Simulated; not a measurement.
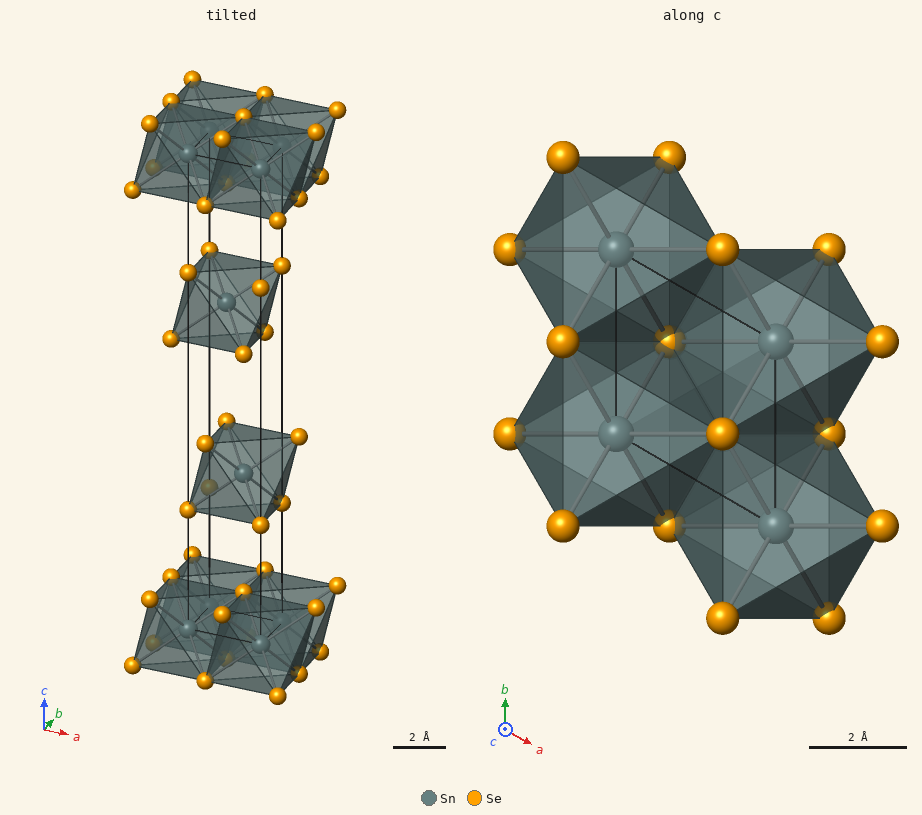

Polyhedral representation of a periodic structure, projected slightly off an axis and along the c axis. The conventional unit cell is outlined; an atom on or near a face, edge or corner is repeated at each equivalent position. A few atoms beyond the faces are included.

SnSe₂, cadmium chloride (CdCl₂) type, space group R-3m (No. 166), a = 3.825 Å, b = 3.825 Å, c = 19.005 Å, α = 90.00°, β = 90.00°, γ = 120.00°. Its origin is a structure type filled with these elements by a generator (whether the compound takes this form wasn't checked). Earlier steps of the study, as a rule a relaxation of our own, may have changed the cell and positions, so they can lie some per cent off the listed ones. The program was used for an electronic-structure calculation on it.

This one geometry was computed with an electronic-structure code (DFT, plane waves, PAW) at six levels of theory: PBE, HSE06, PBE with spin-orbit coupling, LDA, r2SCAN and PBE0.

### Which level gives the highest pressure at this volume, and what does that say about its equilibrium volume?

Highest: PBE (2.9 GPa) and PBE with spin-orbit coupling (2.9 GPa), which points to the largest equilibrium volume. Lowest, with the smallest volume: LDA (-1.5 GPa). Levels within 0.5 GPa of each other can't be told apart.

### How does the band gap change with the level of theory?

LDA: a gap of 0.14 eV, indirect; PBE: a gap of 0.31 eV, indirect; PBE with spin-orbit coupling: a gap of 0.32 eV, indirect; r2SCAN: a gap of 0.58 eV, indirect; HSE06: a gap of 0.96 eV, indirect; PBE0: a gap of 1.62 eV, indirect.

### Collect the results in a table.

| level | cutoff (eV) | k-mesh of the run's cell | gap (eV) | pressure (GPa) |
| --- | --- | --- | --- | --- |
| PBE | 420 | 8×8×8 | 0.31 | 2.9 |
| HSE06 | 420 | 6×6×6 | 0.96 | 0.1 |
| PBE with spin-orbit coupling | 420 | 8×8×8 | 0.32 | 2.9 |
| LDA | 420 | 8×8×8 | 0.14 | -1.5 |
| r2SCAN | 500 | 8×8×8 | 0.58 | 0.9 |
| PBE0 | 420 | 6×6×6 | 1.62 | 0.0 |

Gaps are taken on the k-mesh, the band path or extra points of each run.

Timing: 6 timed runs behind this (inputs of 3 atoms) needed 4.7 s to 6.3 min of wall time each (median 18 s), on 2 threads of Intel Xeon Platinum 8259CL (Skylake/Cascade Lake). Among them: PBE band structure, 4.7 s; LDA single point, 4.8 s; r2SCAN single point, 8.9 s; PBE0 single point, 6.2 min; HSE06 single point, 6.3 min. Launch command: `dft run input.yaml --threads 2 --pin off --max-ram 2211MiB --backend cpu --events-out ev --progress --plain --runs-dir out`. This isn't a like-for-like benchmark. The hosts were shared, so the times are rough. The program was a development build.
